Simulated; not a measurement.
# Run report: PtSe₂, single-point calculation (part 1 of 2)

PtSe₂ (P-3m1, 3 atoms in the cell), computed with DFT, HSE06, plane waves, PAW, no spin polarisation (unnamed code).

The structure was built on a prototype by a generator. The geometry comes from this level: r2scan-rvv10 (a point of a series of strains). Figures and captions count atoms from 1; the log counts them from 0 in places.

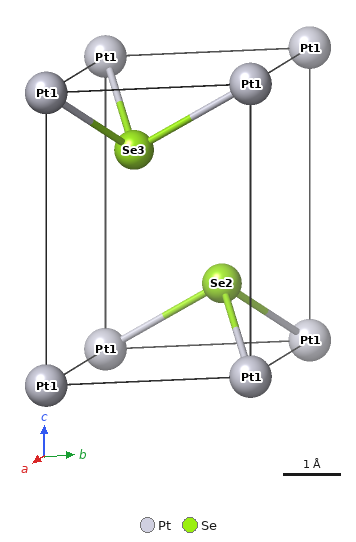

Fig. 1: The structure as given in the input (ball-and-stick view of the cell of the calculation, seen slightly off an axis; atoms are numbered from 1 in the order of the input).

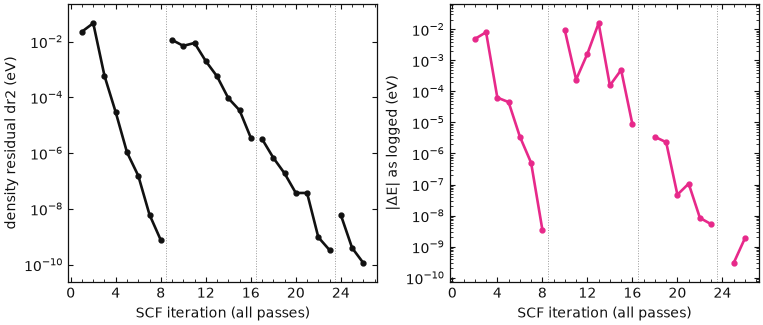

Fig. 2: Convergence of the self-consistent field: density residual dr2 and size of the energy change against the SCF iteration. The run starts with a semilocal functional; after that each stretch between dotted lines is one SCF of the hybrid functional between two exact rebuilds of the exchange operator by the outer loop. Early passes are stopped at a loose threshold. The passes take 8, 8, 7 and 3 iterations.

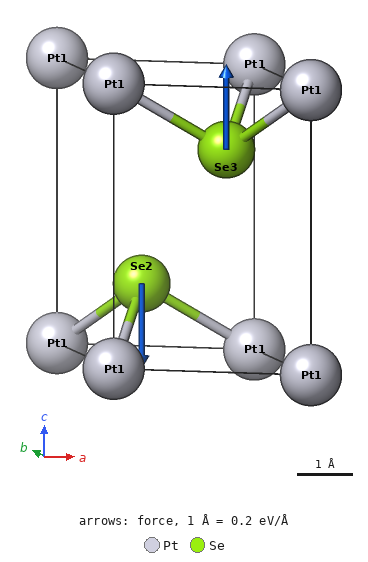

Fig. 3: Forces on the atoms as blue arrows (ball-and-stick view of the cell of the calculation, seen slightly off an axis; atoms are numbered from 1 in the order of the input). The largest act on Se2, Se3 (0.32 eV/Å). The geometry is not a stationary point of this energy.

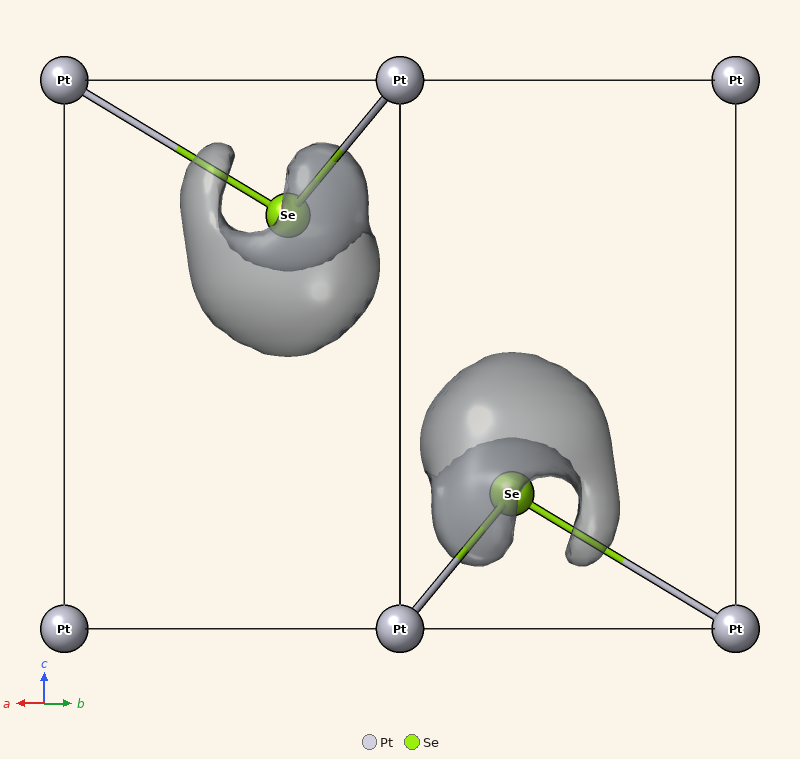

Fig. 4: Isosurface of the ELF at 0.75 (grey), seen along [110]. Core shells and regions of very low density are left out. Sticks mark near contacts. The outline is the cell set on symmetry axes. Along the contacts the grid gives the following. Pt–Se (2.51 Å): the ELF is about 0.50 at the midpoint. The plotted fields are those of the smooth pseudo-waves, so they aren't physical inside the PAW spheres.

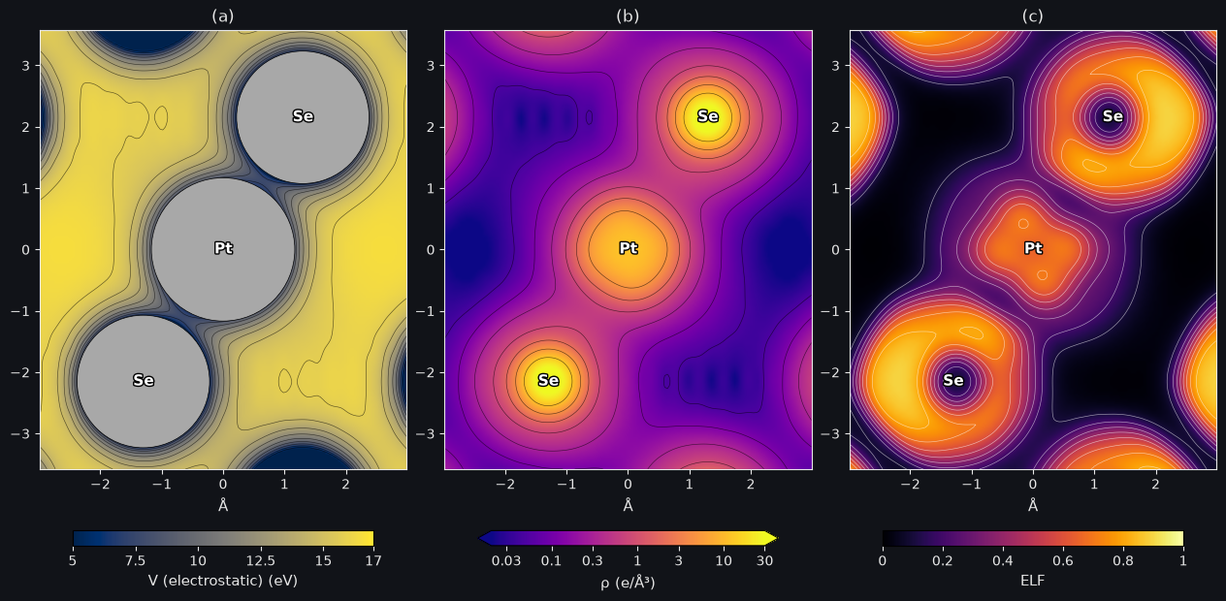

Fig. 5: (a) electrostatic potential (local pseudopotential plus Hartree) felt by an electron; (b) valence electron density; (c) ELF on the (110) plane of the conventional cell. Grey discs, where drawn, cover atomic cores. Pt–Se (2.51 Å): ρ at the midpoint is about 0.59 e/Å³; the ELF is about 0.50 at the midpoint. Away from the nuclei the density in this plane falls to 0.02 e/Å³ at its lowest. The strong features right at Pt lie inside the PAW spheres (semicore, d or f shells) and say nothing about bonding. Outside the cores the potential energy rises away from the atoms and is highest about 2.5 Å from the nearest atoms; outside the discs it spans about 11 eV, and its zero is arbitrary.

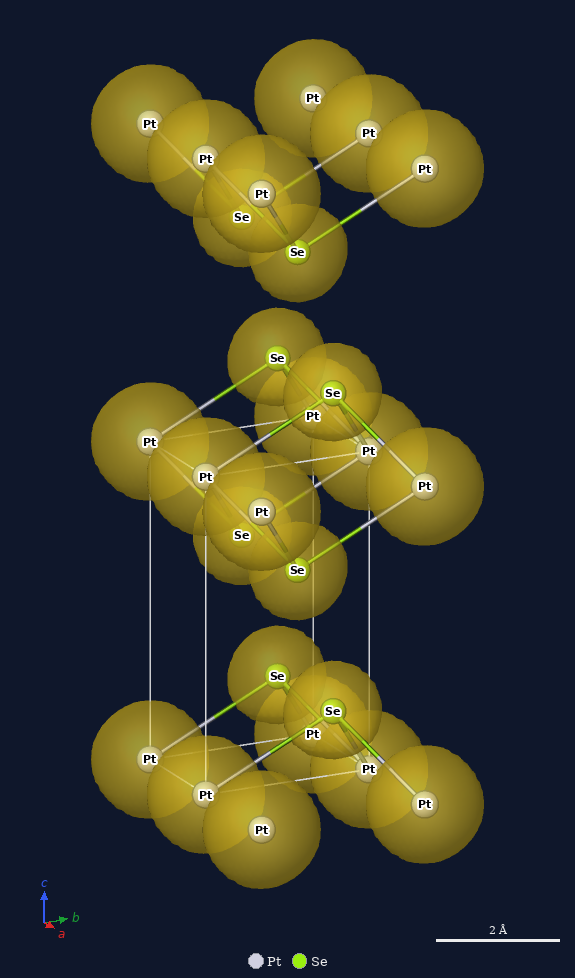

Fig. 6: Isosurface of the valence pseudo-density at 1 e/Å³ (yellow), seen slightly off an axis. Sticks mark near contacts. The outline is the cell set on symmetry axes. At this value the density breaks into separate islands; it holds about 70 % of the electrons treated as valence (semicore included). It is pinched off along the Pt–Se (2.51 Å) contacts. On the grid the lowest density along these lines, outside the cores, is 0.59 e/Å³ (Pt–Se, 2.51 Å).

These pictures come from the run below.

Input:
```yaml
crystal:
  lattice:
    - [3.728650361, 0.0, 0.0]
    - [-1.8643251805, 3.2291059344, 0.0]
    - [0.0, 0.0, 5.2771566319]
  atoms:
    - { symbol: Pt, position: [0.0, 0.0, 0.0] }
    - { symbol: Se, position: [0.3333333333, 0.6666666667, 0.2462188973] }
    - { symbol: Se, position: [0.6666666667, 0.3333333333, 0.7537811027] }
kpoints:
  mp_grid: { grid: [6, 6, 4] }
  band_path:
    path:
      - [0.0, 0.0, 0.0]
      - [0.5, 0.0, 0.0]
      - [0.3333333333, 0.3333333333, 0.0]
      - [0.0, 0.0, 0.5]
      - [0.5, 0.0, 0.5]
      - [0.3333333333, 0.3333333333, 0.5]
      - [0.0, 0.25, 0.3333333333]
      - [0.0, 0.283854, 0.294271]
    npoints: 1
hamiltonian:
  xc: hse06
scf:
  occupations: { method: fermi_dirac, width: 0.02 }
  n_extra_bands: 4
output:
  forces: true
  stress: true
  eigenvalues: true
  write_density: true
  write_potential: true
  elf: true
  volumetric_format: npy
```

Command:
```bash
dft run input.yaml --threads 4 --pin off --max-ram 4608MiB --backend cpu --events-out ev --progress --plain --runs-dir out
```

The program's output:
```
Warning: output.stress: scf.convergence.dr2_threshold = 1e-7 eV (the SCF's general default) is looser than the 3e-10 eV advised for a printed stress (1e-10 eV for each atom of the cell: 3). What an SCF threshold leaves in a stress goes as its square root, and in the free energy as the threshold itself, and one threshold admits the most on a small cell: of the crystals measured, under no hybrid functional and no lock of the moments, on runs that ended without the residual-converged pass, on stresses that held no estimate of that error, the worst erred by over 100 MPa in a component at 1e-7 eV an atom and by under 5 at 1e-10. Set scf.convergence.dr2_threshold to 3e-10 eV or tighter. The threshold is an SCF's pass mark: one that does not reach it within its budget of iterations ends unconverged, or closes short of it on a stop that the run arms, and scf.convergence.dr2_threshold's page says what that costs each kind of run
Warning: output.stress: scf.exx.energy_threshold = 1e-6 eV is looser than the 3e-8 eV advised for a stress under a hybrid functional (1e-8 eV for each atom of the cell: 3). Every SCF of the exchange loop can meet its threshold on dr2 while the loop round them stops early: no threshold on dr2 bounds what that leaves in the stress. Set scf.exx.energy_threshold to 3e-8 eV or tighter. The threshold is the loop's pass mark: a loop that does not reach it within its budget of cycles ends unconverged, and scf.exx.energy_threshold's page has the law
scf.n_extra_bands = 4 over 25 filled bands (N_el = 50.0): the run solves 29 bands
Engine: dft, x86_64-unknown-linux-gnu
Pseudopotentials: kind: paw
Pseudopotential: Pt, paw, valence charge 18, recommended cutoff 420 eV (normal), Pt.paw
Pseudopotential: Se, paw, valence charge 16, recommended cutoff 420 eV (normal), Se.paw
Functional definition: HSE06
  parameter a = 0.25
  parameter omega = 0.11/bohr
  exchange = pbe_x - a*pbe_x_sr(omega) + a*exact_x_sr(omega)
  correlation = pbe_c
Crystal: 3 atoms, lattice volume = 63.538 Å³
Basis set: ecut = 420 eV, 1241 PW (Γ), exchange–correlation on 50×50×72 points (8 copies of the dense FFT grid, shifted against one another)
Bands: 29, of which v1, the nominal top of the filled ones, is band 25 counted from 1 (24 counted from 0)
Symmetry: 12 space group operations
Space group: P-3m1 (ITA 164), of the structure as read, at distance tolerance 4.0e-5 Å
k-points: 24 of 144
Non-local potential: Pt, projectors of the file, l = 0: 3, l = 1: 2, l = 2: 2, l = 3: 1
Non-local potential: Se, projectors of the file, l = 0: 2, l = 1: 2, l = 2: 3, l = 3: 1
PAW form: soft (Blöchl's): semilocal exchange-correlation on the pseudo side does not see the compensation charge
PAW frozen core: Pt, regenerated for the run's functional, and the local potential with it (the file was generated under x = pbe(κ = 0.804, μ = 0.2195149727645171), c = pbe(β = 0.06672455060314922))
PAW frozen core: Se, regenerated for the run's functional, and the local potential with it (the file was generated under x = pbe(κ = 0.804, μ = 0.2195149727645171), c = pbe(β = 0.06672455060314922))
PAW one-centre angular grid: Pt, 590 points (default); XC on 64 Gauss nodes
PAW one-centre angular grid: Se, 590 points (default); XC on 64 Gauss nodes
Initial density: superposition of atomic densities (neutral atoms: chi_scale 0, normalization atom), corrected by the library's trained network
Initial wavefunctions: pseudopotential atomic-orbital guess
Functional: x = pbe(κ = 0.804, μ = 0.2195149727645171), c = pbe(β = 0.06672455060314922), warm-up for x = pbe(κ = 0.804, μ = 0.2195149727645171) + 0.25 (exact − pbe) at short range (hse, ω = 0.20786987370883472 Å⁻¹), c = pbe(β = 0.06672455060314922); HSE06 as pw.x's `hse` composes it (authors' and Libxc's form: `xc: wpbeh`)
SCF iter   1: F=—  HF=-23462.322173 eV  |F-HF|=—  |Δ(HF+E_count)|=         —  Δρ=5.63e-3  dr2=2.26e-2  ethr=1.77e-3  ⟨swp⟩=7.0  Hψ=2695  notcnv=0
preconditioner: auto → none  [insulator: Δε(μ)=0.241 eV  Ē_g=9.141 eV  σ=0.020 eV  W_gap=0.78  n_scr=22 (ndim 8)  ℏωp=21.9 eV  f_vac=0.051  D(μ)=0.56/eV (n_scr^D=2)]
SCF iter   2: F=—  HF=-23462.327034 eV  |F-HF|=—  |Δ(HF+E_count)|=   4.86e-3  Δρ=5.83e-3  dr2=4.54e-2  ethr=4.52e-5  ⟨swp⟩=4.1  Hψ=1867  notcnv=0
iter 3 solved again at ethr=1.15e-6 eV; its pass at ethr=4.52e-5 eV (dr2=5.74e-4 eV) is discarded
SCF iter   3: F=—  HF=-23462.318996 eV  |F-HF|=—  |Δ(HF+E_count)|=   8.04e-3  Δρ=1.09e-3  dr2=5.85e-4  ethr=1.15e-6  ⟨swp⟩=2.5  Hψ=3007  notcnv=0
SCF iter   4: F=—  HF=-23462.319059 eV  |F-HF|=—  |Δ(HF+E_count)|=   6.30e-5  Δρ=3.62e-4  dr2=2.88e-5  ethr=1.15e-6  ⟨swp⟩=3.0  Hψ=1507  notcnv=0
SCF iter   5: F=—  HF=-23462.319104 eV  |F-HF|=—  |Δ(HF+E_count)|=   4.52e-5  Δρ=7.57e-5  dr2=1.06e-6  ethr=5.76e-8  ⟨swp⟩=3.5  Hψ=1624  notcnv=0
SCF iter   6: F=—  HF=-23462.319108 eV  |F-HF|=—  |Δ(HF+E_count)|=   3.51e-6  Δρ=2.75e-5  dr2=1.54e-7  ethr=2.13e-9  ⟨swp⟩=4.0  Hψ=1994  notcnv=0
SCF iter   7: F=—  HF=-23462.319108 eV  |F-HF|=—  |Δ(HF+E_count)|=   5.03e-7  Δρ=2.98e-6  dr2=6.16e-9  ethr=3.08e-10  ⟨swp⟩=3.0  Hψ=1566  notcnv=0
SCF iter   8: F=-23462.319108 eV  HF=-23462.319108 eV  |F-HF|=7.28e-11  |Δ(HF+E_count)|=   3.54e-9  Δρ=1.32e-6  dr2=7.58e-10  ethr=1.23e-11  ⟨swp⟩=4.0  Hψ=1870  notcnv=0
SCF 1 converged in 8 iterations: F = -23462.319108 eV  dr2 = 7.58e-10
  greatest PAW one-centre occupation: 1.000 electrons in one spin orbital (limit 2), on the Pt atom at site 0 (counted from 0), in its partial waves of l = 0
Initial density: handed on by an earlier stage of this run
Initial wavefunctions: those handed on with the density
Functional: x = pbe(κ = 0.804, μ = 0.2195149727645171) + 0.25 (exact − pbe) at short range (hse, ω = 0.20786987370883472 Å⁻¹), c = pbe(β = 0.06672455060314922); HSE06 as pw.x's `hse` composes it (authors' and Libxc's form: `xc: wpbeh`)
Exchange kernel: α = 0.2500, screened, ω = 0.2079 Å⁻¹, Wigner–Seitz truncation, v(0) = 1046.2405 eV·Å³, q-mesh 6×6×4, nearest image of the exchange supercell L = 21.11 Å, pair-density grid 15×15×24, without the augmentation charges, whose exchange is taken in its separable form by FFT convolution over the k-point mesh (sized by the pseudopotential files, 24×24×36 at the most), smooth part of the exact exchange by density-matrix convolution
Frozen-core exchange: fock
iter 1 solved again at ethr=1.86e-5 eV; its pass at ethr=1.00e-1 eV (dr2=9.31e-3 eV) is discarded
```

The HSE06 single point behind this (3 atoms in its input) took 1.8 min (wall time) on 4 threads of Intel Xeon at 2.7 GHz, with a peak memory of 1.9 GiB. The host was shared, so the time is rough. The unnamed code was a development build.
